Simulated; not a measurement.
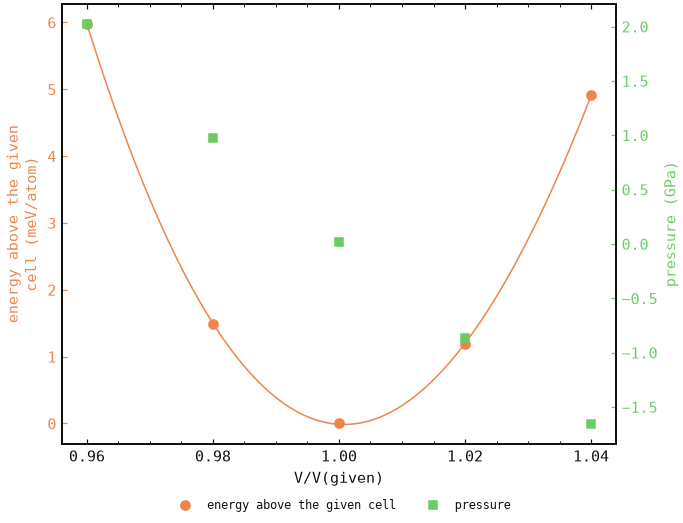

**Figure.** Energy above the given cell and pressure against V/V(given) for ThN, space group P4/nmm (No. 129) (cell built by us, not taken from a database).

V(given) is 24.29 Å³/atom.

A third-order Birch–Murnaghan fit gives V0 = 24.31 Å³/atom, B0 = 44.7 GPa and B′ = 3.4. The energy above the given cell is 5.98 meV/atom at V/V(given) 0.96 and 4.91 meV/atom at 1.04; the lowest computed point is at V/V(given) 1.00 (0.00 meV/atom). The pressure falls from 2.025 GPa at V/V(given) 0.96 to −1.661 GPa at 1.04, and changes sign near 1.00. The solid is metallic at every point.

Calculation: plane-wave density functional theory, PAW datasets, Gaussian smearing 0.05 eV: equation of state, the given cell scaled in volume with shape and atoms relaxed at each volume (as far as symmetry leaves them free); third-order Birch-Murnaghan fit. Level: LDA, no spin polarisation.

- PAW set: soft_2
- wave cutoff: 420 eV
- k mesh: 8×8×6
- symmetry use: detected

Cell as given: a = 4.087 Å, b = 4.087 Å, c = 5.819 Å, α = 90.00°, β = 90.00°, γ = 90.00°; 4 atoms.

Wall-clock times with 4 atoms in the input, where recorded: LDA single point, 19 s; LDA fixed-volume relaxation (4 runs), 24 to 29 s each. They ran on 4 threads of Arm Neoverse N1. Each time covers all that its run computed. The hosts were shared, and the program was a development build.
